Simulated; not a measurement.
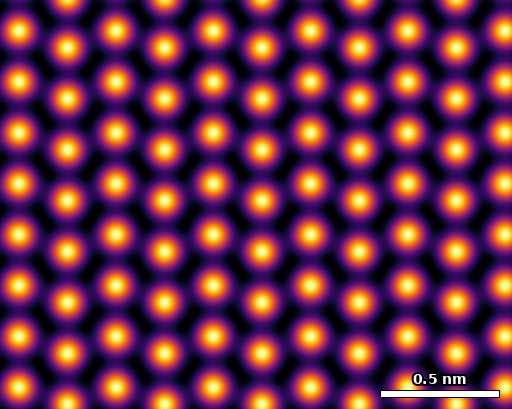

Dark-field STEM-like image of a crystal. Simulation: incoherent imaging, intensity Z^1.7 per atom, probe width 1.30 Å, thin sample. The probe carries 25 % of its weight in a tail 2.5 times as wide.

What two-dimensional lattice does the image show, and how large is its cell?

Answer. The pattern repeats on a rectangular net of 2.2 × 4.2 Å.

Which plane group does this projection have?

Answer. p2mg: mirror lines in one direction, glide lines across them, twofold points on the glide lines.

How many columns does the smallest repeating cell hold, and how many levels of brightness?

Answer. 2 columns in the primitive cell of 9.1 Å², all of one brightness.

The crystal is Cu (P6_3/mmc, No. 194) seen along [100]. Model: coordinates from a relaxation with the program, DFT, PAW plane waves, r2scan, spin-orbit; the starting structure was generated, so it need not be a known form of this composition.

Time and hardware: the run behind this (2 atoms in its input) took 3.3 min of wall time on 2 threads of Arm Neoverse V1, with a peak memory of 0.52 GiB. The host was shared with other jobs. The program was a development build.
